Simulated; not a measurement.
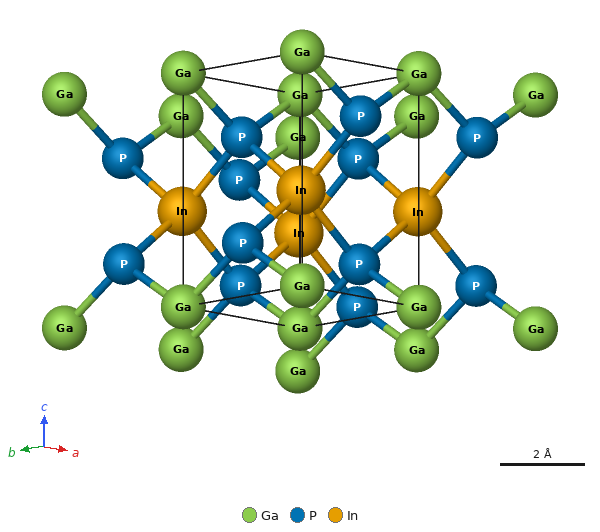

The structure (ball-and-stick view of the cell of the calculation, repeated 2 × 2 × 1, seen at an oblique angle). Near neighbours in the crystal (not all of them lie inside the picture): Ga has 4 P at 2.38 Å; P has 2 Ga at 2.38 Å and 2 In at 2.52 Å; In has 4 P at 2.52 Å.

**InGaP₂: band-structure calculation**

- system: InGaP₂ (P-4m2, 4 atoms in the cell)
- method: DFT, PBE, plane waves, PAW, no spin polarisation

The structure was built on a prototype by a generator; it need not be a known phase. The geometry comes from this level: r2SCAN (a point of a series of strains). It belongs to a series of runs on one base structure; here: hydrostatic strain -0.5%.

## Input file
```yaml
crystal:
  lattice:
    - [3.9827068357, 0.0, 0.0]
    - [0.0, 3.9827068357, 0.0]
    - [0.0, 0.0, 5.6817484991]
  atoms:
    - { symbol: Ga, position: [0.0, 0.0, 0.0] }
    - { symbol: P, position: [0.0, 0.5, 0.2283878263] }
    - { symbol: In, position: [0.5, 0.5, 0.5] }
    - { symbol: P, position: [0.5, 0.0, 0.7716121737] }
kpoints:
  mp_grid: { grid: [6, 6, 4] }
  band_path:
    path:
      - [0.0, 0.0, 0.0]
      - [0.0, 0.5, 0.0]
      - [0.5, 0.5, 0.0]
      - [0.0, 0.0, 0.5]
      - [0.0, 0.5, 0.5]
      - [0.5, 0.5, 0.5]
    npoints: 1
hamiltonian:
  xc: pbe
scf:
  occupations: { method: fermi_dirac, width: 0.02 }
  n_extra_bands: 5
output:
  forces: true
  stress: true
  eigenvalues: true
```

Machine: 4 threads of Arm Neoverse V2, 112 GiB of memory available, shared host.

Run as:
```bash
dft run input.yaml --threads 4 --pin off --max-ram 3686MiB --backend cpu --events-out ev --progress --plain --runs-dir out
```

## The program's output
```
scf.n_extra_bands = 5 over 18 filled bands (N_el = 36.0): the run solves 23 bands
Engine: dft, aarch64-unknown-linux-gnu
Pseudopotentials: kind: paw
Pseudopotential: Ga, paw, valence charge 13, recommended cutoff 420 eV (normal), Ga.paw
Pseudopotential: P, paw, valence charge 5, recommended cutoff 420 eV (normal), P.paw
Pseudopotential: In, paw, valence charge 13, recommended cutoff 420 eV (normal), In.paw
Functional definition: PBE
  parameter kappa = 0.804
  parameter beta = 0.06672455060314922
  exchange = pbe_x(kappa = kappa, mu = beta*pi^2/3)
  correlation = pbe_c(beta = beta)
Crystal: 4 atoms, lattice volume = 90.124 Å³
Basis set: ecut = 420 eV, 1771 PW (Γ), exchange–correlation on 54×54×80 points (8 copies of the dense FFT grid, shifted against one another)
Bands: 23, of which v1, the nominal top of the filled ones, is band 18 counted from 1 (17 counted from 0)
Symmetry: 8 space group operations
Space group: P-4m2 (ITA 115), of the structure as read, at distance tolerance 4.5e-5 Å
k-points: 30 of 144 (time reversal used)
Non-local potential: Ga, projectors of the file, l = 0: 2, l = 1: 2, l = 2: 3, l = 3: 1
Non-local potential: P, projectors of the file, l = 0: 2, l = 1: 2, l = 2: 2
Non-local potential: In, projectors of the file, l = 0: 2, l = 1: 2, l = 2: 2, l = 3: 2
PAW form: soft (Blöchl's): semilocal exchange-correlation on the pseudo side does not see the compensation charge
PAW one-centre angular grid: Ga, 590 points (default); XC on 64 Gauss nodes
PAW one-centre angular grid: P, 110 points (default); XC on 64 Gauss nodes
PAW one-centre angular grid: In, 590 points (default); XC on 64 Gauss nodes
Initial density: superposition of atomic densities (neutral atoms: chi_scale 0, normalization atom), corrected by the library's trained network
Initial wavefunctions: pseudopotential atomic-orbital guess
Functional: x = pbe(κ = 0.804, μ = 0.2195149727645171), c = pbe(β = 0.06672455060314922)
SCF iter   1: F=—  HF=-10893.422058 eV  |F-HF|=—  |Δ(HF+E_count)|=         —  Δρ=1.54e-3  dr2=3.68e-3  ethr=1.77e-3  ⟨swp⟩=7.4  Hψ=3775  notcnv=0
preconditioner: auto → Resta (q_TF=auto, 2.341 Å⁻¹)  ε∞=3.8  [insulator: Δε(μ)=1.009 eV  Ē_g=14.015 eV  σ=0.020 eV  W_gap=1.00  n_scr=20 (ndim 8)  ℏωp=23.5 eV  f_vac=0.015  D(μ)=0.00/eV (n_scr^D=0)  ε∞_Penn≈3.8]
SCF iter   2: F=—  HF=-10893.417777 eV  |F-HF|=—  |Δ(HF+E_count)|=   4.28e-3  Δρ=9.73e-4  dr2=8.49e-4  ethr=1.02e-5  ⟨swp⟩=2.9  Hψ=1651  notcnv=0  defer=29
SCF iter   3: F=—  HF=-10893.417610 eV  |F-HF|=—  |Δ(HF+E_count)|=   1.67e-4  Δρ=3.86e-4  dr2=2.17e-4  ethr=2.36e-6  ⟨swp⟩=2.7  Hψ=1192  notcnv=0  defer=29
SCF iter   4: F=—  HF=-10893.417649 eV  |F-HF|=—  |Δ(HF+E_count)|=   3.93e-5  Δρ=1.66e-4  dr2=3.20e-5  ethr=6.03e-7  ⟨swp⟩=2.0  Hψ=1048  notcnv=0  defer=29
SCF iter   5: F=—  HF=-10893.417654 eV  |F-HF|=—  |Δ(HF+E_count)|=   5.22e-6  Δρ=8.88e-5  dr2=7.54e-6  ethr=8.88e-8  ⟨swp⟩=2.9  Hψ=1237  notcnv=0  defer=29
SCF iter   6: F=—  HF=-10893.417664 eV  |F-HF|=—  |Δ(HF+E_count)|=   9.61e-6  Δρ=1.48e-5  dr2=2.51e-7  ethr=2.10e-8  ⟨swp⟩=2.0  Hψ=1203  notcnv=0  defer=29
SCF iter   7: F=-10893.417664 eV  HF=-10893.417664 eV  |F-HF|=1.20e-8  |Δ(HF+E_count)|=   4.11e-7  Δρ=3.40e-6  dr2=8.99e-9  ethr=2.78e-10  ⟨swp⟩=9.7  Hψ=3524  notcnv=0
SCF 1 converged in 7 iterations: F = -10893.417664 eV  dr2 = 8.99e-9
  greatest PAW one-centre occupation: 0.994 electrons in one spin orbital (limit 2), on the Ga atom at site 0 (counted from 0), in its partial waves of l = 2
NSCF: frozen V_eff on 6 k-points
SCF converged after 7 iterations
Free energy (F): -10893.417664 eV
Harris-Foulkes:  -10893.417664 eV  (|F-HF|=1.20e-8)
Internal energy: -10893.417664 eV  (E = F + TS)
E sigma→0 (E₀):  -10893.417664 eV
Fermi energy:    7.713328 eV
--- Per-component energies (eV) ---
  E_band       = -107.494281
  E_kinetic    = 500.309896
  E_local      = -3606.834923  (includes V_loc(G=0)·N_el)
  E_nonlocal   = 860.554464
  E_hartree    = 1574.725033
  E_xc         = -407.492184
  E_vxc        = -279.062818  (∫ρ·V_xc dr)
  E_paw        = -7283.901997  (= ΣΔE_a)
  E_vpaw       = -731.913685  (= ΣTr[D̂ρ^β])
  E_aug_tail   = -0.000078  (compensation charges beyond the density's cutoff)
  E_ewald      = -2530.777875
  E_smearing   = -0.000000  (= −TS)
  E_closure    = 0.000000  (closes the sum)
  Σ components = -10893.417664   (vs F -10893.417664, Δ=0.00e0)
--- Forces (eV/Å), atoms counted from 1 ---
  atom   1  Ga    -0.00000000     0.00000000     0.00000000
  atom   2  P      0.00000000    -0.00000000     0.01312162
  atom   3  In    -0.00000000     0.00000000     0.00000000
  atom   4  P      0.00000000    -0.00000000    -0.01312162
  max |Σ_I F_I| component: 7.63e-17 eV/Å
--- Stress (GPa, compression-positive) ---
        3.297611       0.000000       0.000000
        0.000000       3.297611      -0.000000
        0.000000      -0.000000       3.253671
  P = ⅓ Tr σ = 3.2830 GPa (32.830 kbar)
--- Band table (eV; the first three rows and the last of 30) ---
  k-point 0: bands = ["-7.5167", "-7.4318", "-7.4318", "-7.3896", "-7.3427", "-7.1451", "-6.9815", "-6.9815", "-6.9079", "-6.8723", "-4.8962", "-2.2047", "0.8608", "4.5817", "4.5817", "6.9995", "7.1981", "7.1981", "8.2144", "8.9375", "9.2804", "11.1642", "11.1642"]
  k-point 1: bands = ["-7.5122", "-7.4302", "-7.4302", "-7.3888", "-7.3425", "-7.1599", "-6.9842", "-6.9842", "-6.9051", "-6.8725", "-4.6532", "-2.8690", "1.8036", "4.8100", "4.8100", "5.5284", "6.6452", "6.6452", "8.9370", "9.2349", "10.1005", "10.6893", "11.9892"]
  k-point 2: bands = ["-7.5074", "-7.4286", "-7.4286", "-7.3881", "-7.3424", "-7.1742", "-6.9869", "-6.9869", "-6.9027", "-6.8726", "-4.1372", "-3.6863", "3.5866", "3.5982", "5.2240", "5.2240", "5.9749", "5.9749", "9.3103", "9.3557", "10.5245", "10.9412", "13.4894"]
  k-point 29: bands = ["-7.4954", "-7.4954", "-7.3964", "-7.3668", "-7.3657", "-7.0953", "-7.0953", "-6.9378", "-6.9181", "-6.8552", "-2.1084", "-2.1084", "0.4614", "1.6991", "3.8127", "3.9266", "3.9724", "3.9724", "11.6284", "11.6284", "11.6724", "11.7860", "12.8455"]
```

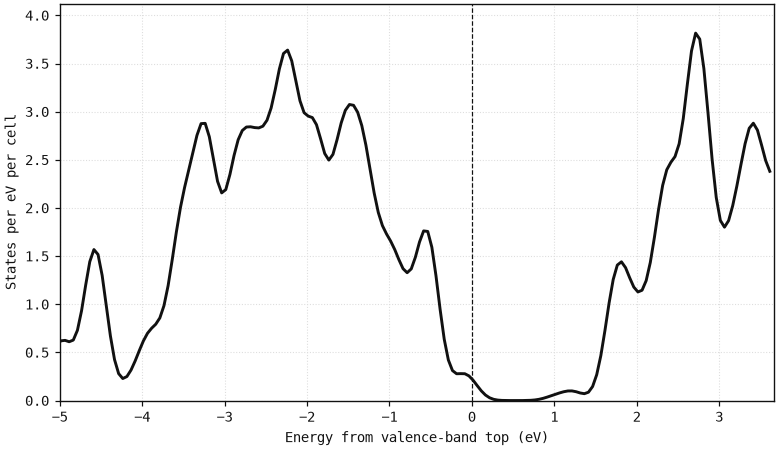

Density of states (the curve is built from the levels of the k mesh with Gaussians 0.3 eV wide, which also blur the band edges), with energies from the valence-band top. There is a gap of 1.02 eV on the k-point mesh. Small ripples come from the finite k-point mesh.

## Results in brief

| quantity | value |
| --- | --- |
| outcome | converged |
| space group (tolerance 0.01 Å) | P-4m2 (115) |
| electrons treated | 36 |
| free energy | −10893.4177 eV |
| Fermi energy | 7.713 eV |
| gap on the k-point mesh | 1.02 eV |
| pressure | 3.28 GPa |
| largest force (length of the vector) | 0.013 eV/Å |
| wall time | 2.2 s (CPU time 8.2 s) |
| peak memory | 0.38 GiB |
